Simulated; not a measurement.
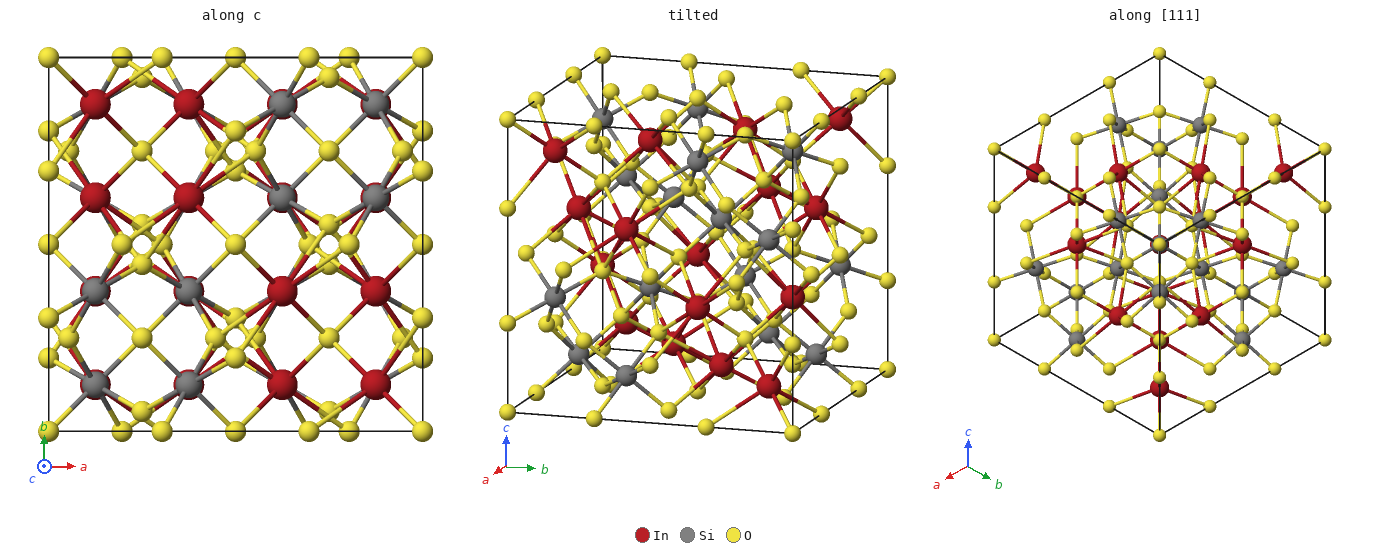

Structure drawing (ball-and-stick), viewed along the c axis, slightly off an axis and along [111]. The conventional unit cell is outlined; an atom on or near a face, edge or corner is repeated at each equivalent position.

The lattice constants are a = 9.413 Å, b = 9.413 Å, c = 9.413 Å, α = 90.00°, β = 90.00°, γ = 90.00°.

The composition is In₂Si₂O₇.

### Give the crystal system and centring.

Face-centred cubic.

### Give the coordination environment of Si.

Six O in an octahedral arrangement at about 1.8 Å.

### Is the bonded network molecular, chain-like, layered or three-dimensional?

The bonds build a three-dimensional framework.

It goes back to a structure as deposited in the Crystallography Open Database. Earlier steps of the study may have refined or changed the cell and positions. The program was used for an electronic-structure calculation on it.

Cost: the run behind this (22 atoms in its input) took 2.8 min of wall time on one thread of Intel Xeon Platinum 8488C (Sapphire Rapids), with a peak memory of 0.93 GiB. The host was shared, so the time is rough. The program was a development build.
